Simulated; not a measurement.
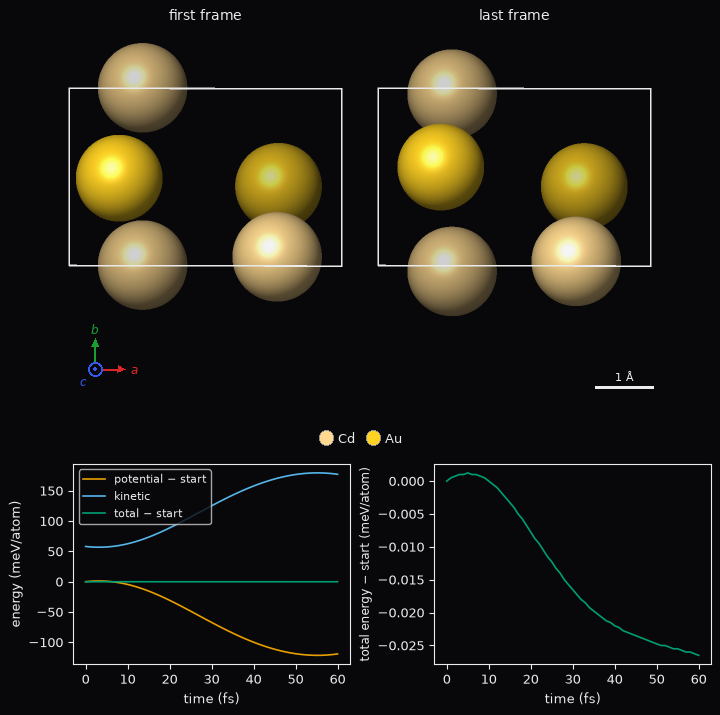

A Born-Oppenheimer molecular dynamics run of a 4-atom cell of CdAu, 60 fs long. The picture is a spheres-only view of the simulation cell, seen along the c axis.

The calculation used DFT, PAW plane waves, PBE. Run with plane-wave cutoff 420 eV; k-point mesh 3 × 5 × 3; Fermi-Dirac smearing 0.05 eV; constant energy (NVE); velocities drawn for 600 K; time step 1 fs.

> Is this trajectory numerically sound?

The total energy stays between −0.027 and 0.0012 meV per atom of its start. A straight-line fit has a slope that amounts to −0.034 meV per atom over 60 fs (under 0.1 % of the mean kinetic energy), and the ripple about it is under 0.1 % of the kinetic energy's fluctuation. With a drift under 2 % and a ripple under 7 %, the integration is accurate. The mean temperature in the second half is 1680 K (standard deviation 177 K). The starting point lies high in potential energy, and that energy turns into motion. The potential energy still changes at the end, so equilibrium isn't shown. The potential energy in the second half lies on average 105 meV per atom below the first frame. The first frame is far from relaxed (forces up to 2.7 eV/Å), so much of the motion is the structure settling.

Limits of the set-up: the k-point mesh may be coarse for a cell with partly filled bands.

The run behind this (4 atoms in its input) took 93 s on 2 threads of Intel Xeon Platinum 8375C (Ice Lake), with a peak memory of 0.46 GiB. Launch command: `dft run input.yaml --threads 2 --pin off --max-ram 2560MiB --backend cpu --events-out ev --progress --plain --runs-dir out`. The host was shared with other jobs. The program was a development build.
